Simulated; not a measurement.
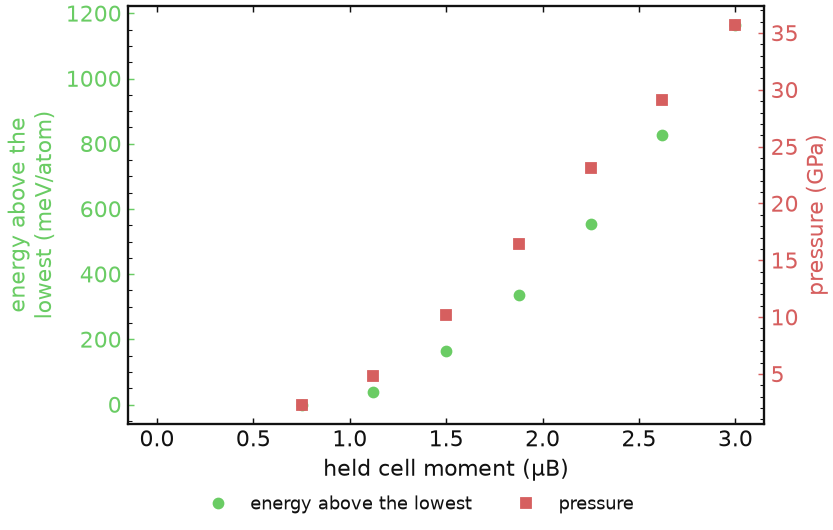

The picture above shows the energy above the lowest and pressure against held cell moment for CoGe, space group P4/mmm (No. 123) (cell built by us, not taken from a database).

Starting cell:
```yaml
crystal:
  lattice:
    - [2.86169, 0.00000, 0.00000]
    - [0.00000, 2.86169, 0.00000]
    - [0.00000, 0.00000, 2.89191]
  atoms:
    - { symbol: Co, position: [0.00000, 0.00000, 0.00000] }
    - { symbol: Ge, position: [0.50000, 0.50000, 0.50000] }
```

Computed with an electronic-structure code: fixed-spin-moment curve at fixed atoms: the total collinear moment of the cell is held, energies count from the lowest point of the curve, pressure is positive in compression; plane-wave DFT of a periodic cell. Level: PBEsol, collinear spin.

```json
{"setting": "cell charge", "value": "0 e"}
{"setting": "exact exchange fraction", "value": "0"}
{"setting": "potentials", "value": "PAW default"}
{"setting": "wave cutoff", "value": "420 eV"}
{"setting": "k mesh", "value": "14x14x14"}
{"setting": "occupation rule", "value": "Gaussian"}
{"setting": "occupation width", "value": "0.1 eV"}
```

The points at held cell moment 0.00 μB and 0.38 μB are left out of the plot. What values does the calculation give there?

```tsv
held cell moment (μB)	energy above the lowest (meV/atom)	pressure (GPa)
0.00	17	0.0
0.38	8	0.6
```

Limits of the calculation: one run started without moments.

Timing: 9 timed runs behind this (PBEsol single point; inputs of 2 atoms) needed 10 to 30 s of wall time each (median 24 s), on one thread of Intel Xeon at 2.7 GHz. Launch command: `dft run input.yaml --threads 1 --pin off --max-ram 2560MiB --backend cpu --events-out ev --progress --plain --runs-dir out`. The hosts were shared, and the program was a development build.
